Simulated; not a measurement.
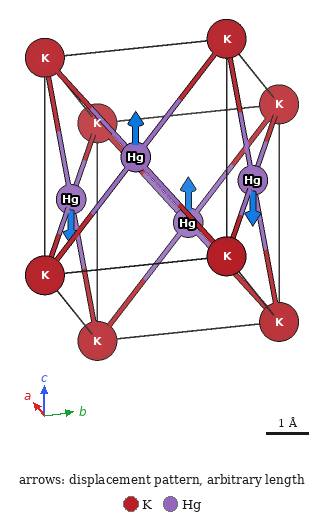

Lattice vibrations of crystalline KHg$_{2}$ (a generated structure), at the zone centre. The optical levels lie at 35, 39 (×2), 69 (×2), 101 cm⁻¹. One mode is drawn. The blue arrows give the relative displacements of the atoms. The picture is a ball-and-stick view of the cell of the calculation, seen from a free direction.

These are results of DFT PBE, scalar-relativistic, plane waves, PAW, not measurements. Settings: plane-wave cutoff 420 eV; k-point mesh 10 × 10 × 8; occupations fermi dirac; smearing width 0.15 eV; no spin polarisation.

The frequencies depend somewhat on the k-mesh and the smearing.

### Which of these frequencies is the drawn mode's?

The level at 35 cm⁻¹. This is the B₂u mode, the lowest optical level, silent by symmetry (neither infrared- nor Raman-active). The K atoms stay at rest; all motion is along c; atoms of one kind move against one another, with no net shift of their sublattice.

The PBE phonon run behind this took 14 min (wall time) on one thread of Arm Neoverse V2, with a peak memory of 1.7 GiB. The host was shared, so the time is rough. The program was a development build.
